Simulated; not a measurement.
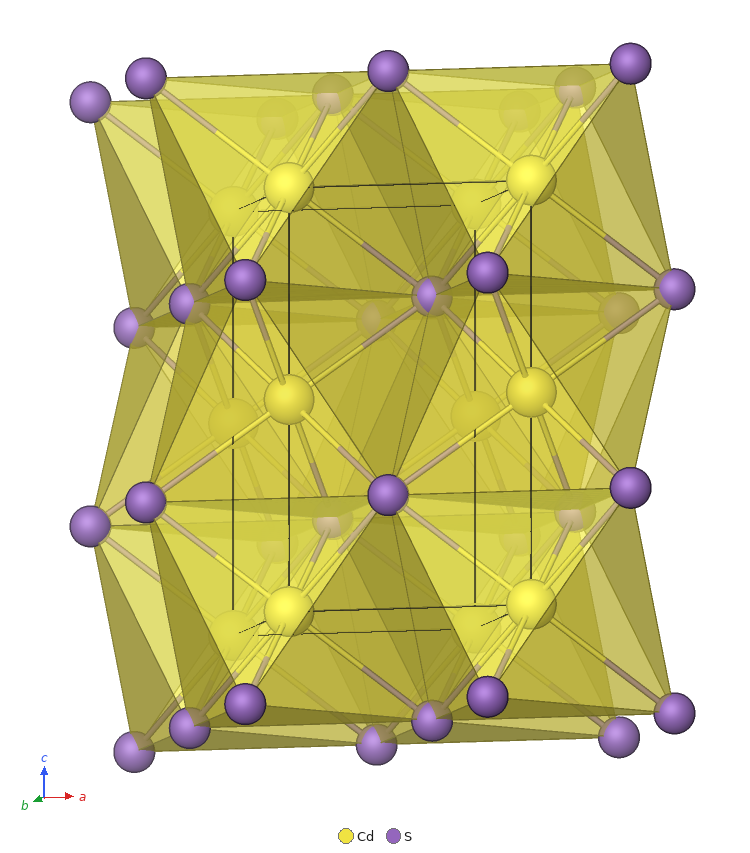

Structure drawing (polyhedral), viewed from a general direction. One conventional unit cell is framed, with atoms on its boundary repeated. Some atoms of the next cells are drawn as well.

CdS, space group P6_3/mmc (No. 194), a = 3.84 Å, b = 3.84 Å, c = 6.45 Å, α = 90.00°, β = 90.00°, γ = 120.00°.

Setup: G0W0 on PBE, plane waves, PAW; wavefunction cutoff 420 eV, the zone sampled with 6×6×2 points, no spin polarisation.

What is the electronic character?

A semiconductor with a GW gap of 1.31 eV on the k-mesh; by the Kohn–Sham levels that the GW step starts from, with a gap of 0.64 eV, direct.

The initial geometry was a structure type filled with these elements by a generator (whether the compound takes this form wasn't checked). Earlier steps of the study, as a rule a relaxation of our own, may have changed the cell and positions, so they can lie some per cent off the listed ones. It went into a calculation with the program.

The run behind this (4 atoms in its input) took 26 s of wall time on one NVIDIA H100 GPU, with 2 threads of AMD EPYC 7R13 (Zen 3). The host was shared, so the time is rough. The program was a development build.
